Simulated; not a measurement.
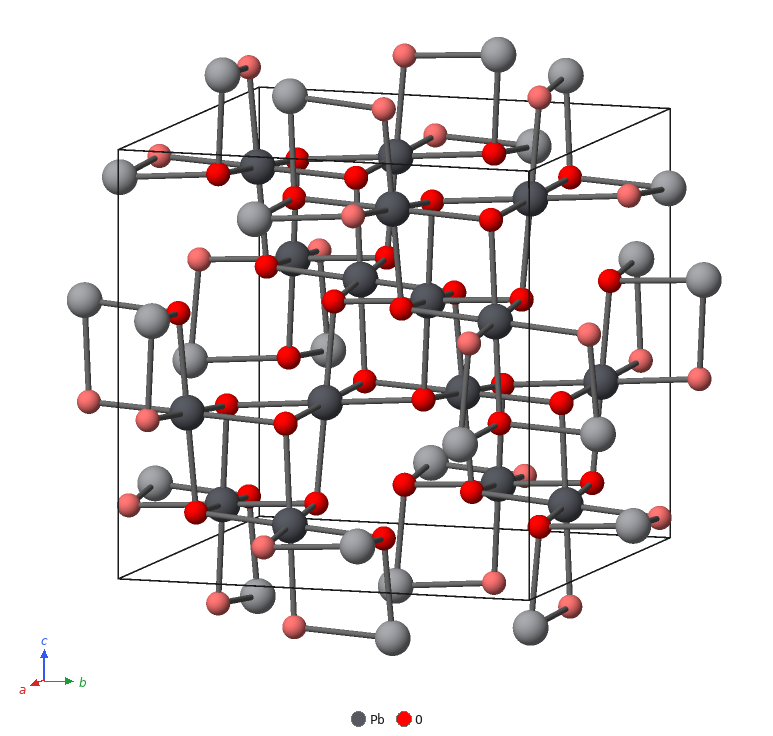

Drawn in the ball-and-stick manner and seen slightly off an axis. The parallelepiped is the conventional unit cell. Every bond is drawn to its end, so some atoms lie outside the box, in fainter colours.

PbO$_{2}$, space group Fd-3m (No. 227), a = 9.556 Å, b = 9.556 Å, c = 9.556 Å, α = 90.00°, β = 90.00°, γ = 90.00°. It derives from a structure type filled with these elements by a generator (whether the compound takes this form wasn't checked). Earlier steps of the study may have refined or changed the cell and positions. It was run through an electronic-structure code as a DFT input.

This one geometry was computed with an electronic-structure code (DFT, plane waves, PAW) at three levels of theory: r2SCAN, LDA and PBE.

Q: Which level gives the highest pressure at this volume, and what does that say about its equilibrium volume?

A: Highest: PBE (0.0 GPa), which points to the largest equilibrium volume. Lowest, with the smallest volume: LDA (-6.6 GPa). Levels within 0.5 GPa of each other can't be told apart.

Q: How does the band gap change with the level of theory?

A: LDA: a gap of 0.56 eV, direct; PBE: a gap of 0.67 eV, direct; r2SCAN: a gap of 0.92 eV, direct.

Q: Collect the results in a table.

A:
| level | cutoff (eV) | k-mesh of the run's cell | gap (eV) | pressure (GPa) |
| --- | --- | --- | --- | --- |
| r2SCAN | 500 | 6×6×6 | 0.92 | -4.6 |
| LDA | 420 | 6×6×6 | 0.56 | -6.6 |
| PBE | 420 | 6×6×6 | 0.67 | 0.0 |

Gaps are taken on the k-mesh, the band path or extra points of each run.

Wall-clock times with 12 atoms in the input: LDA single point, 46 s; PBE single point, 46 s; r2SCAN single point, 80 s. They ran on one thread of AMD EPYC 9R14 (Zen 4). Launch command: `dft run input.yaml --threads 1 --pin off --max-ram 2560MiB --backend cpu --events-out ev --progress --plain --runs-dir out`. Each time covers all that its run computed. The hosts were shared, and the program was a development build.
